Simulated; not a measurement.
Nb

Input

```
crystal:
  lattice:
    - [0.0, 2.191579526, 2.191579526]
    - [2.191579526, 0.0, 2.191579526]
    - [2.191579526, 2.191579526, 0.0]
  atoms:
    - { symbol: Nb, position: [0.0, 0.0, 0.0] }
hamiltonian:
  xc: pbe
  pseudopotentials:
    kind: paw
    paw:
      Nb: "pseudopotentials/Nb.paw"
basis:
  ecutwfc: 420
  fft_grid_basis: typed
kpoints:
  mp_grid: { grid: [14, 14, 14], shift: [0, 0, 0] }
magnetization:
  spin_polarized: false
scf:
  occupations: { method: fermi_dirac, width: 0.1 }
  lower_state_search: "off"
output:
  stress: true
  write_density: true
  write_potential: true
  elf: true
  volumetric_format: npy
```

Run with:

```sh
dft run input.yaml --threads 1 --pin off --max-ram 3584MiB --backend cpu --events-out ev --progress --plain --runs-dir out
```

Below, planes, directions and counts refer to the conventional cell (a = 4.38 Å, b = 4.38 Å, c = 4.38 Å, α = 90.00°, β = 90.00°, γ = 90.00°).

Space group Fm-3m; set up as Nb, fcc; a generated structure, not necessarily the stable one; changed on purpose from its base cell (volume × 1.12); computed pressure about −15 GPa in this cell; computed without spin polarisation.

Method: DFT, PBE, plane waves (420 eV) with PAW, scalar-relativistic.

Q: What will maps of the valence pseudo-density and electron localisation function show?

A: Nb–Nb (3.10 Å): ρ at the midpoint is about 0.21 e/Å³; the ELF is about 0.25 at the midpoint (no shared electron pair shows on this line).

Q: Does the calculation make it a metal, or give it a gap?

A: It has no gap at the Fermi level at this level of theory.

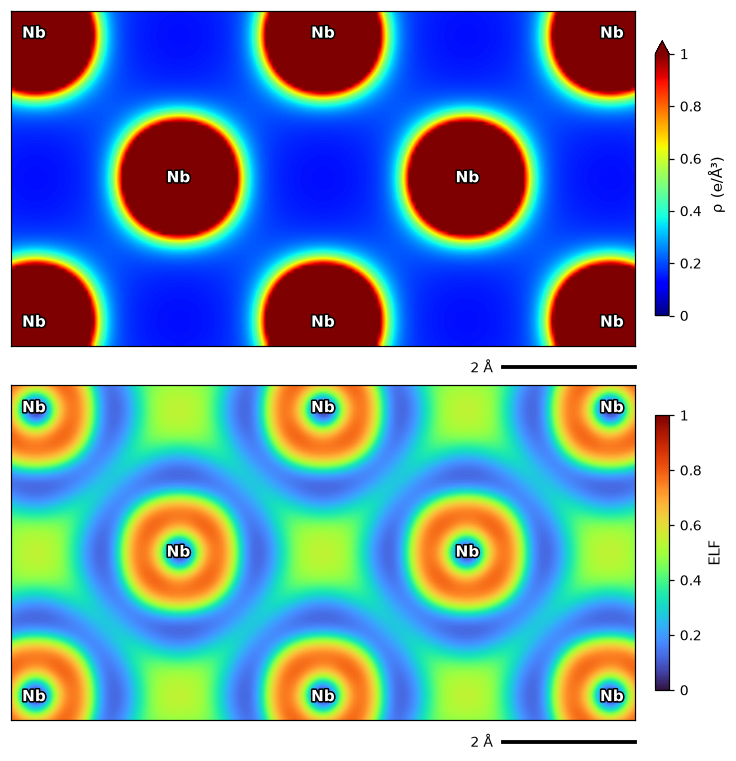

Computed valence pseudo-density and electron localisation function on the (010) plane of the conventional cell, in this order. 

In a PAW calculation such maps are meaningful between the atoms, not at the nuclei.

The PBE equation of state behind this took 2.7 s on one thread of Intel Xeon Platinum 8259CL (Skylake/Cascade Lake). The host was shared with other jobs. The program was a development build.
